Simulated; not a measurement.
The input:

```
crystal:
  lattice:
    - [0.0, 1.9378718222, 1.9378718222]
    - [1.9378718222, 0.0, 1.9378718222]
    - [1.9378718222, 1.9378718222, 0.0]
  atoms:
    - { symbol: P, position: [0.0, 0.0, 0.0] }
kpoints:
  mp_grid: { grid: [20, 20, 20] }
  band_path:
    path:
      - [0.0, 0.0, 0.0]
      - [0.5, 0.0, 0.5]
      - [0.625, 0.25, 0.625]
      - [0.375, 0.375, 0.75]
      - [0.0, 0.0, 0.0]
      - [0.5, 0.5, 0.5]
      - [0.5, 0.25, 0.75]
      - [0.5, 0.0, 0.5]
    npoints: 8
scf:
  occupations: { method: fermi_dirac, width: 0.05 }
hamiltonian:
  xc: pbe
  pseudopotentials: { kind: paw }
output:
  forces: true
  stress: true
  eigenvalues: true
  efg: { contact_densities: true }
  populations: true
  bader: true
  dos: { projected: true, de: 0.2, e_range: [-14, 8] }
```

Predict the main features of the band structure and density of states. The path is Γ–X–U–K–Γ–L–W–X.

A metal: 3 bands cross the Fermi level along this path. Bands cross the Fermi level on every line of the path. At K the nearest levels lie 4.39 eV below and 1.63 eV above the Fermi level. The density of states at the Fermi level is about 0.54 per eV and cell (mean within 0.25 eV).

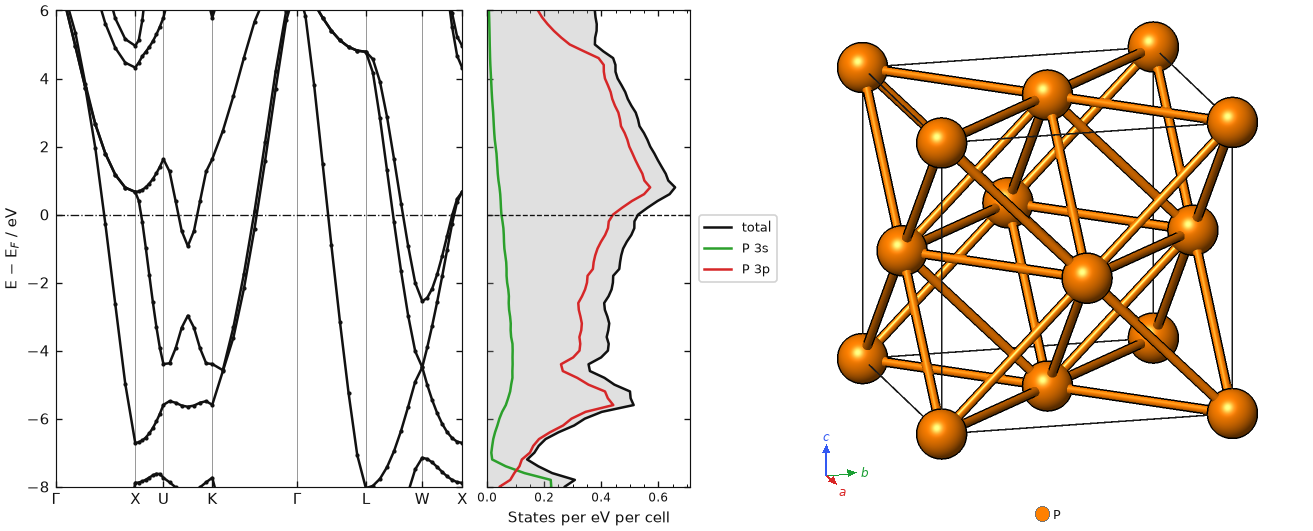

Band structure and density of states, beside the structure. Energies are counted from the Fermi level. The path runs straight from each named point to the next. The partial curves are projected on Löwdin-orthogonalised atomic shells.

Timing: the run behind this took 5.8 s of wall time on one thread (processor not recorded). The program was a development build.
